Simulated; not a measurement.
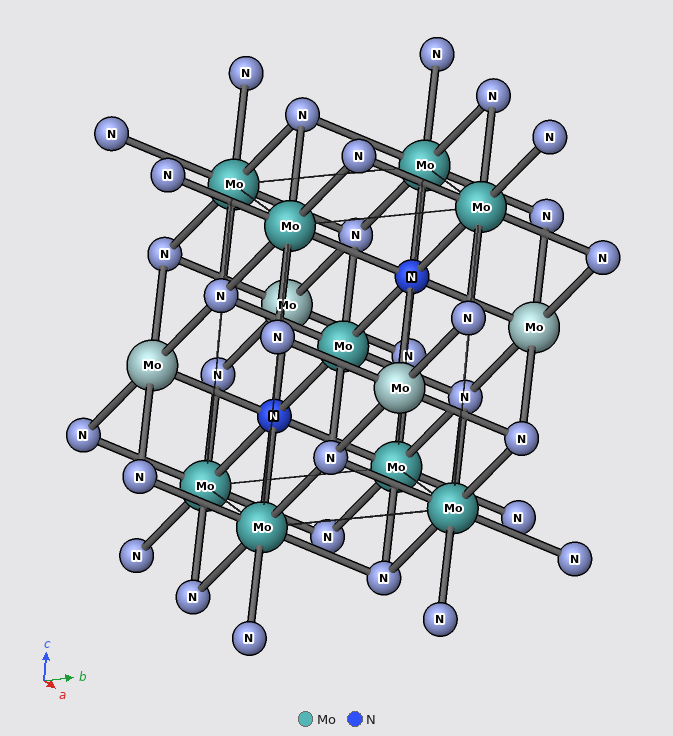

View slightly off an axis, drawn as a ball-and-stick model. The frame is the cell (the run's own, in a reduced setting); atoms at its boundary are shown with their periodic copies. Periodic images bonded to atoms of the box are shown as well, in fainter colours.

```
CELL_PARAMETERS angstrom
2.19496 -2.19496 0.00000
2.19496 0.00000 -2.19496
4.38992 2.19496 2.19496
ATOMIC_POSITIONS crystal
Mo 0.00000 0.00000 0.00000
Mo 0.50000 0.50000 0.50000
N 0.75000 0.75000 0.75000
N 0.25000 0.25000 0.25000
```

Calculation details: DFT, PAW plane waves, r2SCAN; a basis cut at 500 eV, k-points about 0.24 Å⁻¹ apart, Methfessel-Paxton smearing of 0.15 eV, no spin polarisation. The pressure of the cell is -14 GPa.

How charged are the atoms, by the Bader scheme?

Mo +1.61 e; N -1.61 e.

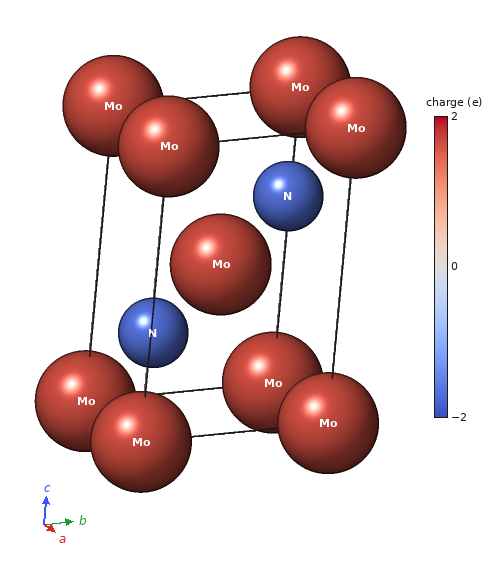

The atoms coloured by those charges.

Shown is a generated cell, made by putting these elements into a known structure type (the compound may or may not exist in this form), as it stood before any relaxation. The program was used for an electronic-structure calculation on it.

At this level of theory the cell isn't at rest (stretched, at -14 GPa), so its distances can differ from those at equilibrium, the more so the softer the solid.

Cost: the run behind this (4 atoms in its input) needed 41 s (wall time) on one thread (processor not recorded). The program was a development build.
